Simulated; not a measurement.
## What a change does: band-structure calculation on SiC

System: SiC (Cmc2₁, 4 atoms in the cell).
Method of run A: DFT, r2SCAN, plane waves, PAW, no spin polarisation.

The structure was built on a prototype by a generator. The geometry comes from this level: r2SCAN (a point of a series of strains). Text and figures count atoms from 1; the logs count them from 0 in places.

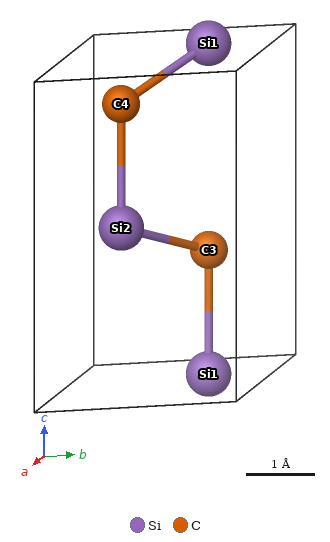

Fig. 1: The structure (ball-and-stick view of the cell of the calculation, seen slightly off an axis; atoms are numbered from 1 in the order of the input).

**The input, run A**
```yaml
crystal:
  lattice:
    - [3.0344540134, 0.0, 0.0]
    - [-1.5172270067, 2.6633366395, 0.0]
    - [0.0, 0.0, 5.0481081077]
  atoms:
    - { symbol: Si, position: [0.3334856034, 0.6669712068, -6.32231e-05] }
    - { symbol: Si, position: [0.6665143966, 0.3330287932, 0.4999367769] }
    - { symbol: C, position: [0.3344087808, 0.6688175616, 0.3750632231] }
    - { symbol: C, position: [0.6655912192, 0.3311824384, 0.8750632231] }
kpoints:
  mp_grid: { grid: [12, 12, 6] }
  band_path:
    path:
      - [0.0, 0.0, 0.0]
      - [0.5, 0.0, 0.0]
      - [0.3333333333, 0.3333333333, 0.0]
      - [0.0, 0.0, 0.5]
      - [0.5, 0.0, 0.5]
      - [0.3333333333, 0.3333333333, 0.5]
    npoints: 1
hamiltonian:
  xc: r2scan
scf:
  occupations: { method: fixed }
  n_extra_bands: 5
output:
  forces: true
  stress: true
  eigenvalues: true
```

Hardware: 4 threads of an Arm (aarch64) CPU, shared host.

**Output, shortened to warnings, some set-up lines, iterations and results (run A)**
```
Basis set: ecut = 500 eV, 1067 PW (Γ), exchange–correlation on 96×96×160 points (64 copies of the dense FFT grid, shifted against one another)
Symmetry: 4 space group operations
k-points: 172 of 864 (time reversal used)
Initial density: superposition of atomic densities (neutral atoms: chi_scale 0, normalization atom), corrected by the library's trained network
[...]
SCF iter   1: F=—  HF=-1782.546891 eV  |F-HF|=—  |Δ(HF+E_count)|=         —  Δρ=5.90e-3  dr2=9.27e-3  dr2_τ=4.06e-1  ethr=1.77e-3  ⟨swp⟩=4.3  Hψ=12442  notcnv=0  defer=507
SCF iter   2: F=—  HF=-1782.639386 eV  |F-HF|=—  |Δ(HF+E_count)|=   9.25e-2  Δρ=4.06e-3  dr2=3.57e-3  dr2_τ=6.76e-5  ethr=5.79e-5  ⟨swp⟩=3.0  Hψ=5575  notcnv=0  defer=515
SCF iter   3: F=—  HF=-1782.639308 eV  |F-HF|=—  |Δ(HF+E_count)|=   7.82e-5  Δρ=1.16e-3  dr2=4.60e-4  dr2_τ=1.06e-5  ethr=2.23e-5  ⟨swp⟩=2.1  Hψ=3574  notcnv=0  defer=515
SCF iter   4: F=—  HF=-1782.639370 eV  |F-HF|=—  |Δ(HF+E_count)|=   6.16e-5  Δρ=1.49e-4  dr2=6.08e-6  dr2_τ=1.72e-6  ethr=2.88e-6  ⟨swp⟩=2.1  Hψ=3700  notcnv=0  defer=516
SCF iter   5: F=—  HF=-1782.639369 eV  |F-HF|=—  |Δ(HF+E_count)|=   7.65e-7  Δρ=5.89e-5  dr2=9.72e-7  dr2_τ=3.86e-8  ethr=3.80e-8  ⟨swp⟩=2.0  Hψ=3392  notcnv=0  defer=172
SCF iter   6: F=—  HF=-1782.639369 eV  |F-HF|=—  |Δ(HF+E_count)|=   2.76e-7  Δρ=1.94e-5  dr2=1.07e-7  dr2_τ=1.10e-9  ethr=6.08e-9  ⟨swp⟩=2.0  Hψ=3440  notcnv=0  defer=172
SCF iter   7: F=-1782.639369 eV  HF=-1782.639369 eV  |F-HF|=1.12e-10  |Δ(HF+E_count)|=   2.21e-8  Δρ=4.28e-6  dr2=5.66e-9  dr2_τ=5.13e-11  ethr=6.25e-10  ⟨swp⟩=8.9  Hψ=12821  …
SCF 1 converged in 7 iterations: F = -1782.639369 eV  dr2 = 5.66e-9
NSCF: frozen V_eff on 6 k-points
SCF converged after 7 iterations
Free energy (F): -1782.639369 eV
Harris-Foulkes:  -1782.639369 eV  (|F-HF|=1.12e-10)
Internal energy: -1782.639369 eV  (E = F + TS)
E sigma→0 (E₀):  -1782.639369 eV
Fermi energy:    9.777474 eV
--- Per-component energies (eV) ---
  E_band       = 53.312700
  E_kinetic    = 273.709099
  E_local      = -207.307487  (includes V_loc(G=0)·N_el)
  E_nonlocal   = 101.055033
  E_hartree    = 65.584270
  E_xc         = -203.286724
  E_vxc        = -238.068123  (∫ρ·V_xc dr)
  E_paw        = -1240.695636  (= ΣΔE_a)
  E_vpaw       = -18.411732  (= ΣTr[D̂ρ^β])
  E_aug_tail   = 0.000017  (compensation charges beyond the density's cutoff)
  E_vtau       = 11.166654  (kinetic-family band-sum trace: ∫τ·v_τ [+ j·A + Jᵃ·Aᵃ] dr)
  E_ewald      = -571.495528
  E_core_change = -0.202413  (= ΣΔE_core)
  E_smearing   = -0.000000  (= −TS)
  E_closure    = 0.000000  (closes the sum)
  Σ components = -1782.639369   (vs F -1782.639369, Δ=0.00e0)
--- Forces (eV/Å), atoms counted from 1 ---
  atom   1  Si     0.00000000    -0.00216856     0.00204947
  atom   2  Si     0.00000000     0.00216856     0.00204947
  atom   3  C      0.00000000    -0.00049301    -0.00205508
  atom   4  C      0.00000000     0.00049301    -0.00205508
  max |Σ_I F_I| component: 1.12e-5 eV/Å
--- Stress (GPa, compression-positive) ---
        7.350744       0.000000       0.000000
        0.000000       1.465301       0.000000
        0.000000       0.000000       0.676800
  P = ⅓ Tr σ = 3.1643 GPa (31.643 kbar)
```

For run B the input was changed thus:
```diff
-  xc: r2scan
+  xc: pbe
-  occupations: { method: fixed }
+  occupations: { method: fermi_dirac, width: 0.02 }
```

Predict how the results change.

The total energies belong to different methods, so their difference says nothing on which is more stable or more accurate. The gap on the mesh goes from 2.52 to 2.14 eV. The pressure goes from 3.16 to 6.65 GPa. The functional changes from r2SCAN to PBE. The SCF takes 6 iterations against 7. The default cutoff goes from 500 to 420 eV with the change. The plane waves at Γ go from 1067 to 785.

**Output, shortened to warnings, some set-up lines, iterations and results (run B)**
```
Basis set: ecut = 420 eV, 785 PW (Γ), exchange–correlation on 48×48×72 points (8 copies of the dense FFT grid, shifted against one another)
Symmetry: 4 space group operations
k-points: 172 of 864 (time reversal used)
Initial density: superposition of atomic densities (neutral atoms: chi_scale 0, normalization atom), corrected by the library's trained network
[...]
SCF iter   1: F=—  HF=-1774.277731 eV  |F-HF|=—  |Δ(HF+E_count)|=         —  Δρ=2.56e-3  dr2=2.74e-3  ethr=1.77e-3  ⟨swp⟩=6.0  Hψ=15195  notcnv=0
SCF iter   2: F=—  HF=-1774.277638 eV  |F-HF|=—  |Δ(HF+E_count)|=   9.36e-5  Δρ=9.30e-4  dr2=2.05e-4  ethr=1.71e-5  ⟨swp⟩=2.4  Hψ=5633  notcnv=0  defer=168
SCF iter   3: F=—  HF=-1774.277665 eV  |F-HF|=—  |Δ(HF+E_count)|=   2.77e-5  Δρ=4.08e-4  dr2=2.68e-5  ethr=1.28e-6  ⟨swp⟩=2.1  Hψ=3165  notcnv=0  defer=168
SCF iter   4: F=—  HF=-1774.277723 eV  |F-HF|=—  |Δ(HF+E_count)|=   5.79e-5  Δρ=7.37e-5  dr2=9.95e-7  ethr=1.67e-7  ⟨swp⟩=2.6  Hψ=3437  notcnv=0  defer=168
SCF iter   5: F=-1774.277725 eV  HF=-1774.277725 eV  |F-HF|=1.47e-8  |Δ(HF+E_count)|=   1.62e-6  Δρ=6.26e-6  dr2=6.21e-9  ethr=6.22e-9  ⟨swp⟩=2.2  Hψ=3414  notcnv=0  defer=168
SCF iter   6: F=-1774.277725 eV  HF=-1774.277725 eV  |F-HF|=1.85e-10  |Δ(HF+E_count)|=   1.61e-8  Δρ=8.90e-7  dr2=1.93e-10  ethr=3.88e-11  ⟨swp⟩=4.9  Hψ=9726  notcnv=0
SCF 1 converged in 6 iterations: F = -1774.277725 eV  dr2 = 1.93e-10
NSCF: frozen V_eff on 6 k-points
SCF converged after 6 iterations
Free energy (F): -1774.277725 eV
Harris-Foulkes:  -1774.277725 eV  (|F-HF|=1.85e-10)
Internal energy: -1774.277725 eV  (E = F + TS)
E sigma→0 (E₀):  -1774.277725 eV
Fermi energy:    10.952737 eV
--- Per-component energies (eV) ---
  E_band       = 59.762571
  E_kinetic    = 273.131732
  E_local      = -208.769577  (includes V_loc(G=0)·N_el)
  E_nonlocal   = 104.036274
  E_hartree    = 64.712756
  E_xc         = -211.594062
  E_vxc        = -219.506125  (∫ρ·V_xc dr)
  E_paw        = -1224.299347  (= ΣΔE_a)
  E_vpaw       = -18.555177  (= ΣTr[D̂ρ^β])
  E_aug_tail   = 0.000027  (compensation charges beyond the density's cutoff)
  E_ewald      = -571.495528
  E_smearing   = -0.000000  (= −TS)
  E_closure    = 0.000000  (closes the sum)
  Σ components = -1774.277725   (vs F -1774.277725, Δ=0.00e0)
--- Forces (eV/Å), atoms counted from 1 ---
  atom   1  Si     0.00000000     0.00579810     0.01225911
  atom   2  Si     0.00000000    -0.00579810     0.01225911
  atom   3  C      0.00000000     0.00826431    -0.01226129
  atom   4  C      0.00000000    -0.00826431    -0.01226129
  max |Σ_I F_I| component: 4.36e-6 eV/Å
--- Stress (GPa, compression-positive) ---
       10.673449       0.000000       0.000000
        0.000000       5.127641       0.000000
        0.000000       0.000000       4.163322
  P = ⅓ Tr σ = 6.6548 GPa (66.548 kbar)
```

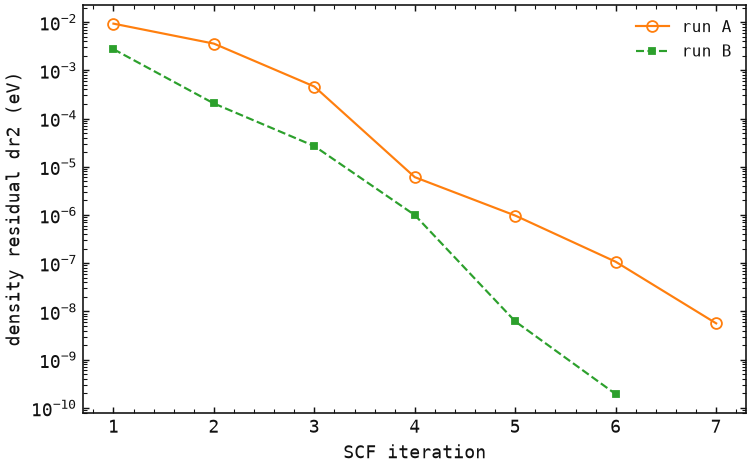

Fig. 2: Convergence of the two runs: density residual dr2 against the SCF iteration. Run A takes 7 iterations in all, and run B takes 6.

**The two runs side by side**

| quantity | run A | run B |
| --- | --- | --- |
| outcome | converged | converged |
| free energy per atom (eV) | −445.6598 | −443.5694 |
| gap on the mesh (eV) | 2.52 | 2.14 |
| pressure (GPa) | 3.16 | 6.65 |
| largest force (eV/Å) | 0.003 | 0.015 |
| SCF iterations | 7 | 6 |
| irreducible k-points | 172 | 172 |
| plane waves at Γ | 1067 | 785 |
| wall time (shared host) | 5.4 s | 2.6 s |
